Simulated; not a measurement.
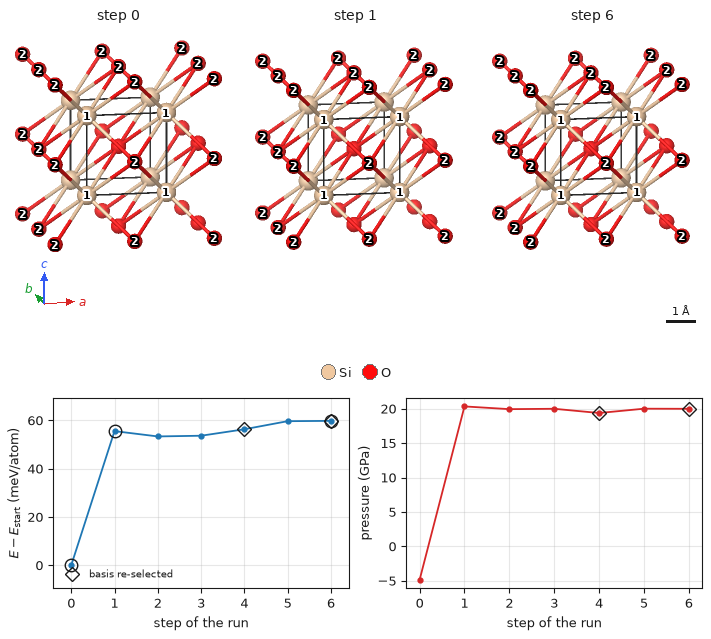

Frames of a relaxation of a crystal of SiO (a generated structure, set up in Pm-3m), marked on the history of the run. A ball-and-stick model of the cell of the calculation, seen slightly off an axis.

The run lets cell and atoms move.

Method: Kohn-Sham DFT of a periodic cell, PBEsol, built-in PAW.

The input:
```yaml
crystal:
  lattice:
    - [2.80697, 0.0, 0.0]
    - [0.0, 2.80697, 0.0]
    - [0.0, 0.0, 2.80697]
  atoms:
    - { symbol: Si, position: [0.0, 0.0, 0.0] }
    - { symbol: O, position: [0.5, 0.5, 0.5] }
hamiltonian:
  xc: pbesol
  pseudopotentials: { kind: paw }
kpoints:
  mp_grid: { grid: [9, 9, 9] }
scf:
  occupations: { method: fermi_dirac, width: 0.05 }
output:
  forces: true
  stress: true
  eigenvalues: true
relax:
  f_tol: 0.01
  max_steps: 40
  cell: { stress_tol: 0.05, p_target: 20.0 }
```

Run as
```bash
dft run input.yaml --threads 2 --pin off --max-ram 5632MiB --backend cpu --events-out ev --progress --plain --runs-dir out
```

Describe the path.

Answer. No atom moves by more than 0.005 Å relative to the cell. Cell: a = b = c 2.807 → 2.669 Å (−4.9 %). Volume −14.1 %. Among the contacts that change: Si1–O2 2.431 → 2.311 Å. The space group stays Pm-3m (No. 221). After 4 accepted moves (6 points after the start) the energy has risen by 59.8 meV per atom. With the target pressure of 20 GPa, the enthalpy E + pV changes by −134 meV per atom. All forces vanish by symmetry, so only the cell relaxes. Pressure: −4.84 GPa at the start and 20.00 GPa at the end. At 2 points the geometry stayed and the basis and grid were re-selected for the new cell (energy shift of 2.7 meV per atom at most each time). The run took 1.3 s on 2 threads of AMD EPYC 9R45 96-Core Processor (Zen 5), on a shared host, peak memory 0.34 GiB. Energy changes below include the shifts from bases selected anew. From step 0 to 1: volume −14.0 %, energy +55.6 meV per atom. From step 1 to 6: volume −0.1 %, energy +4.2 meV per atom.

```tsv
step	E − E(0), meV/atom	pressure, GPa	volume, Å³/atom	note
0	0.00	-4.84	11.058	
1	55.58	20.34	9.515	
2	53.38	19.95	9.533	
3	53.67	20.00	9.530	
4	56.34	19.39	9.530	same geometry, new basis
5	59.69	20.01	9.502	
6	59.82	20.00	9.502	same geometry, new basis
```
